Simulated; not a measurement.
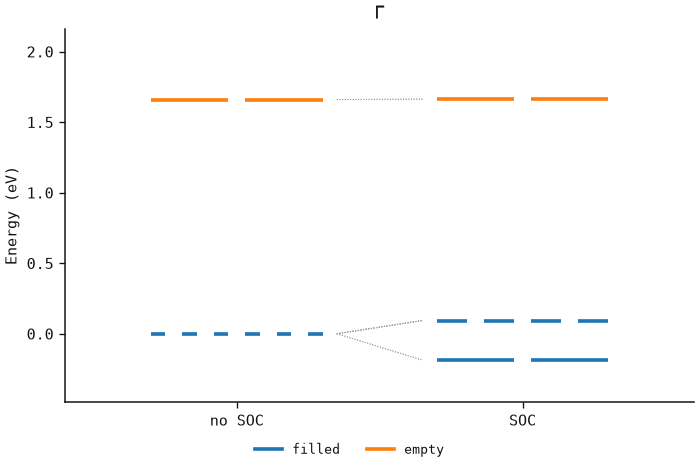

Levels at Γ, each bar one state with spin counted. Zero is the valence top without spin-orbit coupling, and the two sets are aligned on the mean of the six top valence states at Γ.

System: zincblende AlAs, space group F-43m, 2 atoms in the primitive cell, relaxed with r2SCAN, then under +4 % hydrostatic strain; cubic a = 5.905 Å. Run without spin-orbit coupling: r2SCAN, built-in PAW set, 8×8×8 k mesh, 500 eV cutoff, fixed occupations. Run with it: r2SCAN, built-in PAW set, 8×8×8 k mesh, 500 eV cutoff, Fermi-Dirac smearing of 0.02 eV. Neither carries moments.

Question: How does spin-orbit coupling split the valence top at Γ?

Answer: The threefold valence top at Γ (six states with spin) splits into a fourfold level on top and a twofold one 0.28 eV below it, the split-off level.

Question: What happens to the direct gaps?

Answer: The vertical gap goes from 1.66 to 1.57 eV at Γ. A third of the splitting is 0.09 eV, which accounts for the change at Γ: the fourfold level rises by about that much.

Question: And the smallest gap over all k points computed?

Answer: It narrows from 1.66 eV (valence top at Γ, conduction bottom at Γ) to 1.57 eV.

The PAW data sets were made with another functional. LDA, GGA and most meta-GGA functionals understate gaps.

Timing: of two timed runs behind this (inputs of 2 atoms), the shorter took 2.2 s of wall time and the longer 6.3 s, on 2 threads of AMD EPYC 7R13 (Zen 3), plus one NVIDIA H100 GPU for one of the runs. For example: r2SCAN single point, 2.2 s on 2 threads. The hosts were shared with other jobs. The program was a development build.
